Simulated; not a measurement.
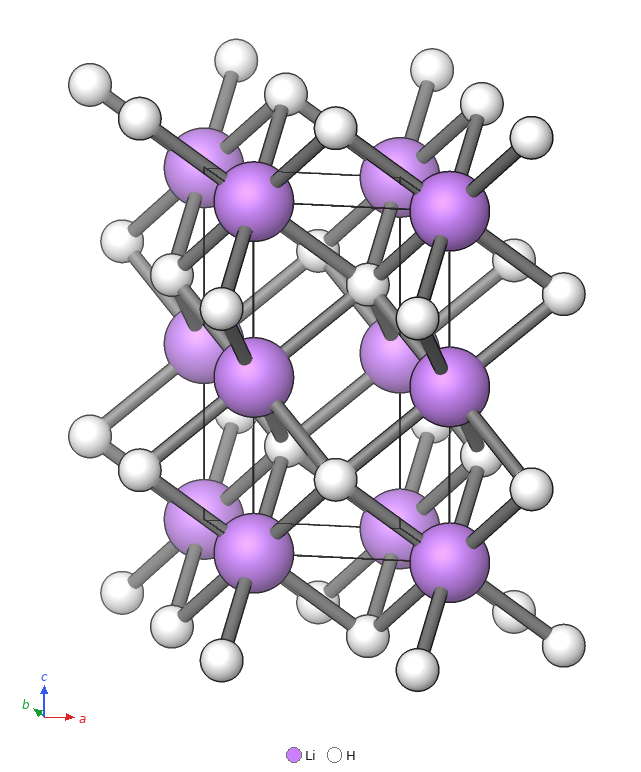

Ball-and-stick representation of a periodic structure, projected slightly off an axis. The edges of the conventional unit cell are marked. Bonds that leave the box are completed with the atoms at their other ends.

LiH, nickel arsenide (NiAs) type, space group P6_3/mmc (No. 194), a = 2.782 Å, b = 2.782 Å, c = 4.873 Å, α = 90.00°, β = 90.00°, γ = 120.00°. The structure comes from a structure type filled with these elements by a generator (whether the compound takes this form wasn't checked). Earlier steps of the study may have refined or changed the cell and positions. It went into a calculation with the program.

This one geometry was computed with an electronic-structure code (DFT, plane waves, PAW) at six levels of theory: PBE, LDA, LC-wPBE, r2SCANh, r2SCAN and dielectric-dependent PBE0 (fraction 1/eps_inf of PBE). It was relaxed beforehand with r2SCAN.

**Which level gives the highest pressure at this volume, and what does that say about its equilibrium volume?**

Highest: PBE (0.1 GPa), LC-wPBE (-0.2 GPa), r2SCANh (-0.2 GPa), r2SCAN (0.0 GPa) and dielectric-dependent PBE0 (fraction 1/eps_inf of PBE) (-0.4 GPa), which points to the largest equilibrium volume. Lowest, with the smallest volume: LDA (-2.5 GPa). Levels within 0.5 GPa of each other can't be told apart.

**How does the band gap change with the level of theory?**

LDA: a gap of 4.01 eV, indirect; PBE: a gap of 4.32 eV, indirect; r2SCAN: a gap of 4.94 eV, indirect; r2SCANh: a gap of 5.55 eV, indirect; dielectric-dependent PBE0 (fraction 1/eps_inf of PBE): a gap of 6.09 eV, indirect; LC-wPBE: a gap of 10.54 eV, indirect.

**Collect the results in a table.**

| level | cutoff (eV) | k-mesh of the run's cell | gap (eV) | pressure (GPa) |
| --- | --- | --- | --- | --- |
| PBE | 420 | 12×12×6 | 4.32 | 0.1 |
| LDA | 420 | 12×12×6 | 4.01 | -2.5 |
| LC-wPBE | 420 | 9×9×4 | 10.54 | -0.2 |
| r2SCANh | 500 | 9×9×4 | 5.55 | -0.2 |
| r2SCAN | 500 | 12×12×6 | 4.94 | 0.0 |
| dielectric-dependent PBE0 (fraction 1/eps_inf of PBE) | 420 | 9×9×4 | 6.09 | -0.4 |

Gaps are taken on the k-mesh, the band path or extra points of each run.

Time and hardware: 6 timed runs behind this (inputs of 4 atoms) needed 3 s to 3 min of wall time each (median 34 s), on 2 threads of Intel Xeon at 2.5 GHz (Skylake/Cascade Lake). Among them: LDA single point, 3 s; PBE band structure, 5.7 s; r2SCAN single point, 10 s; LC-wPBE single point, 58 s; r2SCANh single point, 3 min. Launch command: `dft run input.yaml --threads 2 --pin off --max-ram 2211MiB --backend cpu --events-out ev --progress --plain --runs-dir out`. Each time covers all that its run computed. The hosts were shared, and the program was a development build.
